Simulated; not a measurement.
The compound is Te₂W (space group P6_3/mmc, No. 194), taken as coordinates from a relaxation with DFT, PBE-D3(BJ), plane waves, PAW; the starting structure was generated, so it need not be a known form of this composition.

```
W Te
1.0
     3.50105    0.00000    0.00000
    -1.75052    3.03200    0.00000
     0.00000    0.00000   13.72897
W Te
2 4
Direct
  0.33333 0.66667 0.25000
  0.66667 0.33333 0.75000
  0.66667 0.33333 0.38292
  0.66667 0.33333 0.11708
  0.33333 0.66667 0.88292
  0.33333 0.66667 0.61708
```

Describe how the polyhedra about W are linked (bonds: Te–W below 3.1 Å).

W: WTe6 trigonal prism, sharing edges with six neighbours.

They form layers of edge-sharing trigonal prisms parallel to (001).

Centre to centre across a shared edge: 3.50 Å.

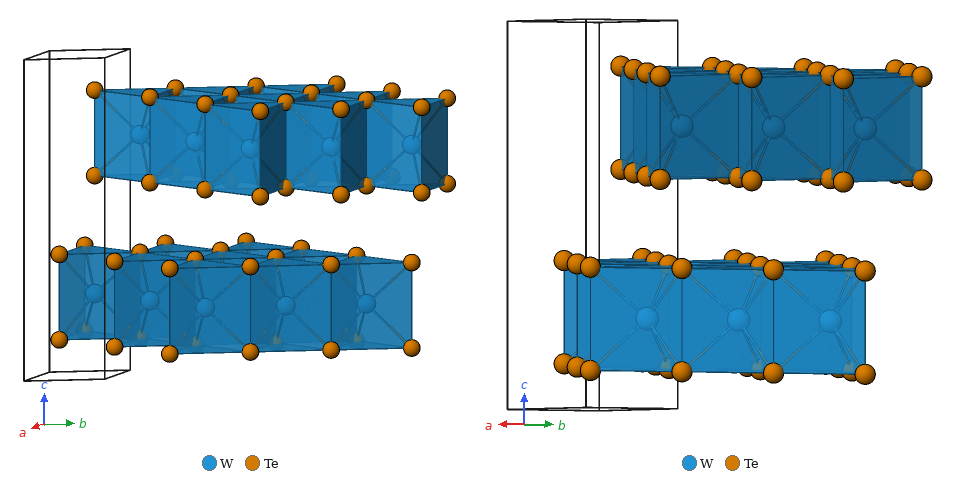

Polyhedra are drawn about W (bonds: Te–W below 3.1 Å); other atoms are plain spheres. Two views of the same piece.

Timing: the PBE-D3(BJ) relaxation behind this (6 atoms in its input) took 23 s (wall time) on 2 threads of AMD EPYC 7R13 (Zen 3), with a peak memory of 0.77 GiB. The host was shared, and the program was a development build.
